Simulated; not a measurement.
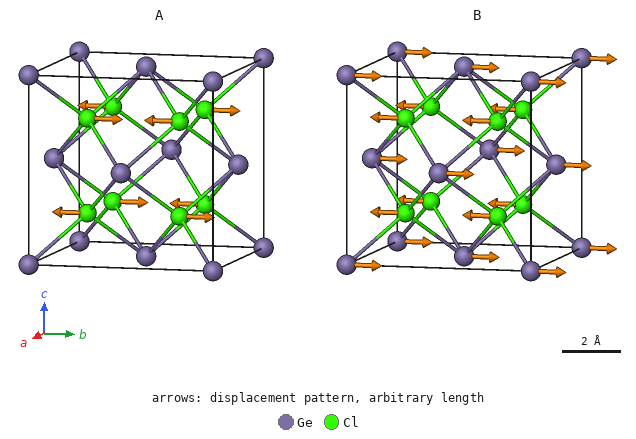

Modes of solid GeCl$_{2}$ (a generated structure), space group Fm-3m (No. 225), at the zone centre (one member of each degenerate set). The orange arrows give the relative displacements of the atoms. The picture is a ball-and-stick view of the conventional cell (4 times the calculation's cell), seen slightly off an axis. Lengths and directions refer to the drawn axes.

Theory: DFT PBE, scalar-relativistic, plane waves, PAW.

Frequencies are those without the non-analytic (LO–TO) term.

Q: Give the symmetry species and the selection rules of each.

A: A is T₂g, Raman-active by symmetry (186 cm⁻¹). B is T₁u, infrared-active by symmetry (80i cm⁻¹). The crystal has a centre of inversion, so no mode is both.

Timing: the PBE phonon run behind this took 1.8 min on one thread of Arm Neoverse V1, with a peak memory of 0.58 GiB. The host was shared, so the time is rough. The program was a development build.
